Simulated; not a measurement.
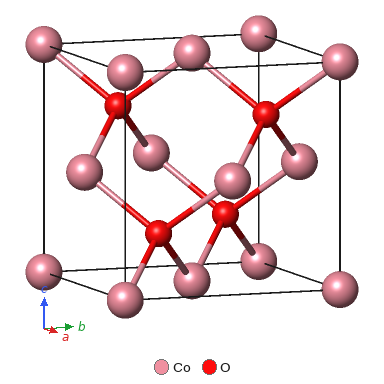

System: CoO, space group F-43m (No. 216) (cell built by us, not taken from a database). The picture shows the conventional cell.

Starting cell:
```
Co O
1.0
     0.00000    2.24956    2.24956
     2.24956    0.00000    2.24956
     2.24956    2.24956    0.00000
Co O
1 1
Direct
  0.00000 0.00000 0.00000
  0.25000 0.25000 0.25000
```

One of the inputs:
```
crystal:
  lattice:
    - [0.0, 2.2495573, 2.2495573]
    - [2.2495573, 0.0, 2.2495573]
    - [2.2495573, 2.2495573, 0.0]
  atoms:
    - { symbol: Co, position: [0.0, 0.0, 0.0], spin: 2.0 }
    - { symbol: O, position: [0.25, 0.25, 0.25] }
magnetization:
  spin_polarized: true
kpoints:
  mp_grid: { grid: [13, 13, 13] }
  band_path:
    path:
      - [0.0, 0.0, 0.0]
      - [-0.5, -0.5, 0.0]
      - [-0.375, -0.375, 0.25]
      - [-0.375, 0.0, 0.375]
      - [0.0, 0.0, 0.0]
      - [0.0, 0.0, 0.5]
      - [-0.5, -0.25, 0.25]
      - [-0.5, -0.5, 0.0]
    npoints: 8
scf:
  occupations: { method: fermi_dirac, width: 0.05 }
hamiltonian:
  xc: pbe
  pseudopotentials: { kind: all_electron, lapw: { basis_error: 0.0005 } }
output:
  forces: true
  stress: true
  eigenvalues: true
  populations: true
  dos: { projected: true, de: 0.2, e_range: [-14, 8] }
```

How it was computed, with an electronic-structure code: periodic Kohn-Sham DFT of a crystal at fixed atoms, scaled to the stated factor times the given cell; pressure positive in compression, energy less spherical unpolarised free atoms. Level: PBE, collinear spin. The state reached is ferromagnetic.

method all-electron LAPW; relativity scalar; k mesh 13×13×13; occupations Fermi–Dirac; smearing width 0.05 eV; basis error target 0.5 (meV/atom); nucleus Gaussian.

V(given) is 11.38 Å³/atom.

Predict the energy less free atoms and pressure against V/V(given). The V/V(given) takes the values 0.950, 0.975, 1.000, 1.025, 1.050.

A third-order Birch–Murnaghan fit gives V0 = 11.41 Å³/atom, B0 = 118 GPa. The energy less free atoms is −7.3039 eV/atom at V/V(given) 0.950 and −7.3063 eV/atom at 1.050; the lowest computed point is at V/V(given) 1.000 (−7.3156 eV/atom), and no other minimum shows. The pressure falls from 6.2 GPa at V/V(given) 0.950 to −5.3 GPa at 1.050, and changes sign near 1.002.

```json
{"V/V(given)": "0.950", "energy less free atoms (eV/atom)": "-7.3039", "pressure (GPa)": "6.2"}
{"V/V(given)": "0.975", "energy less free atoms (eV/atom)": "-7.3125", "pressure (GPa)": "3.3"}
{"V/V(given)": "1.000", "energy less free atoms (eV/atom)": "-7.3156", "pressure (GPa)": "0.2"}
{"V/V(given)": "1.025", "energy less free atoms (eV/atom)": "-7.3134", "pressure (GPa)": "-2.7"}
{"V/V(given)": "1.050", "energy less free atoms (eV/atom)": "-7.3063", "pressure (GPa)": "-5.3"}
```

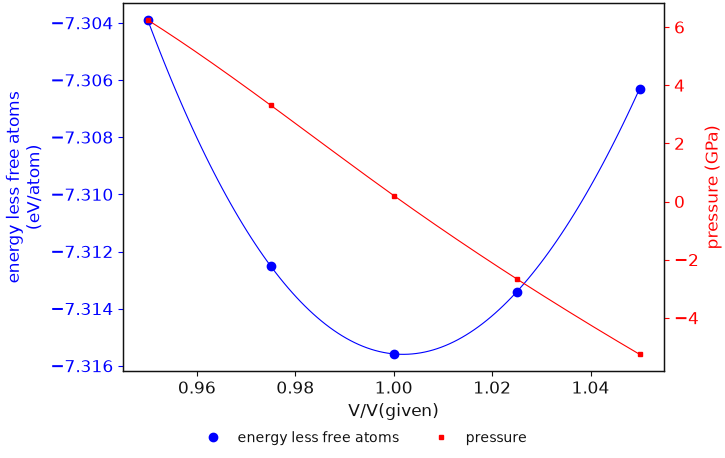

Keep in mind: semilocal functional can close the gap of open d or f salts; the moment on Co can depend on the start.

Time and hardware: 5 timed runs behind this (inputs of 2 atoms) took 86 s to 1.7 min of wall time each (median 91 s), on one thread (processor not recorded). The program was a development build.
